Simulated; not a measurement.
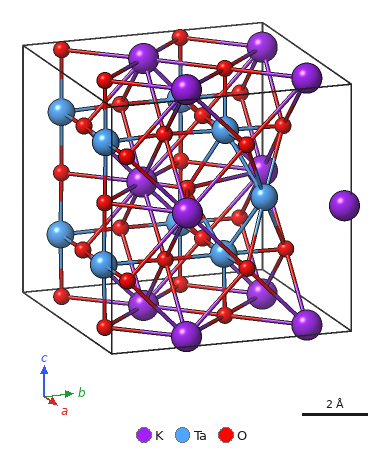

This is the input geometry for a relaxation of a defect cell of composition K8Ta9O24 (cell charge +1). The picture is a ball-and-stick view of the cell of the calculation (origin shifted), seen slightly off an axis.

Theory: DFT, PBEsol, PAW, plane waves.

The input:
```yaml
crystal:
  lattice:
    - [7.970878, 0.000000, 0.000000]
    - [0.000000, 7.970878, 0.000000]
    - [0.000000, 0.000000, 7.970878]
  atoms:
    - { symbol: K, position: [0.000568, 0.003861, 0.000679] }
    - { symbol: K, position: [0.999387, 0.996940, 0.501074] }
    - { symbol: K, position: [0.001018, 0.498632, 0.000870] }
    - { symbol: K, position: [0.002487, 0.499239, 0.501113] }
    - { symbol: K, position: [0.501289, 0.996889, 0.000168] }
    - { symbol: K, position: [0.501912, 0.000944, 0.500108] }
    - { symbol: K, position: [0.502076, 0.498956, 0.000509] }
    - { symbol: K, position: [0.612092, 0.615363, 0.500441] }
    - { symbol: Ta, position: [0.245185, 0.247126, 0.247613], spin: 0.286 }
    - { symbol: Ta, position: [0.252294, 0.251090, 0.750488], spin: 0.286 }
    - { symbol: Ta, position: [0.247659, 0.745458, 0.250642] }
    - { symbol: Ta, position: [0.250537, 0.752876, 0.746976] }
    - { symbol: Ta, position: [0.746812, 0.248871, 0.250704] }
    - { symbol: Ta, position: [0.747437, 0.252144, 0.750343] }
    - { symbol: Ta, position: [0.748263, 0.750282, 0.248291] }
    - { symbol: Ta, position: [0.754901, 0.752093, 0.745478] }
    - { symbol: Ta, position: [0.370612, 0.369699, 0.497318], spin: 0.286 }
    - { symbol: O, position: [0.242668, 0.253446, 0.997718] }
    - { symbol: O, position: [0.138963, 0.134385, 0.497618] }
    - { symbol: O, position: [0.251683, 0.749168, 0.997702] }
    - { symbol: O, position: [0.249365, 0.749227, 0.501564] }
    - { symbol: O, position: [0.750779, 0.249206, 0.000574] }
    - { symbol: O, position: [0.747653, 0.253083, 0.499237] }
    - { symbol: O, position: [0.754376, 0.753046, 0.998227] }
    - { symbol: O, position: [0.751407, 0.753349, 0.498444] }
    - { symbol: O, position: [0.999298, 0.250241, 0.249961] }
    - { symbol: O, position: [0.000743, 0.249532, 0.746407] }
    - { symbol: O, position: [0.001871, 0.749708, 0.249015] }
    - { symbol: O, position: [0.999080, 0.755558, 0.749895] }
    - { symbol: O, position: [0.498635, 0.250421, 0.252092], spin: 0.286 }
    - { symbol: O, position: [0.502571, 0.247386, 0.753888], spin: 0.286 }
    - { symbol: O, position: [0.498968, 0.751751, 0.247336] }
    - { symbol: O, position: [0.502948, 0.746339, 0.751844] }
    - { symbol: O, position: [0.251582, 0.000639, 0.249652] }
    - { symbol: O, position: [0.246505, 0.999270, 0.756113] }
    - { symbol: O, position: [0.249610, 0.504694, 0.245376], spin: 0.286 }
    - { symbol: O, position: [0.249186, 0.493058, 0.745369], spin: 0.286 }
    - { symbol: O, position: [0.749004, 0.001491, 0.251775] }
    - { symbol: O, position: [0.752513, 0.999836, 0.753520] }
    - { symbol: O, position: [0.750164, 0.497577, 0.246892] }
    - { symbol: O, position: [0.747789, 0.501282, 0.752119] }
  symmetry: { detect: false }
kpoints:
  mp_grid: { grid: [1, 1, 1], shift: [0.25, 0.25, 0.25] }
hamiltonian:
  xc: pbesol
total_charge: 1
magnetization:
  spin_polarized: true
scf:
  occupations: { method: fermi_dirac, width: 0.01 }
relax:
  f_tol: 0.03
  max_steps: 80
  escape_saddle: false
  adjacent_minimum: "off"
output:
  forces: true
  eigenvalues: true
  populations: true
  charged_corrections: { epsilon: 200 }
```

Launched with:
```bash
dft run in.yaml --threads 7 --pin off --max-ram 13300MiB --runs-dir r --events-out ev --progress --plain
```

**Where does the relaxation end?**

After 8 geometry steps the energy has fallen by 17.881 eV per cell of the calculation. Largest force component: 18 eV/Å at the start, 0.017 eV/Å at the end. The atom that moves furthest is O19 (0.66 Å along [1 1 0]). By element the largest moves are O 0.66 Å, K 0.46 Å, Ta 0.24 Å. The cell stays as it was. Among the contacts that change: K2–O19 1.562 → 2.345 Å, Ta17–O19 2.632 → 1.907 Å, K8–O25 1.563 → 2.207 Å, K8–O36 3.641 → 3.108 Å. New near contacts form, among them: Ta17–O19 (2.63 → 1.91 Å). Bond angles that change, for instance: Ta9–O19–Ta10 115.5° → 158.0°, K4–O19–K6 130.7° → 157.2°, K2–O19–Ta9 122.8° → 100.1°. The program noted that the starting moments weren't kept.

The end point in the same view:

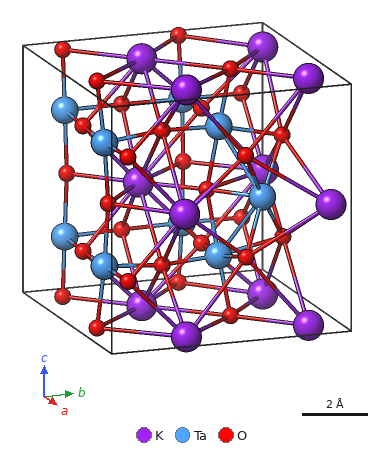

Limits of the set-up: the periodic images lie only 8.0 Å apart, so the values are limited by the cell's size; the cell is charged, on a uniform background, and energies carry no finite-size correction.

Run time: the PBEsol relaxation behind this (41 atoms in its input) took 74 s of wall time on 7 threads of Arm Neoverse V2. The host was shared with other jobs. The program was a development build.
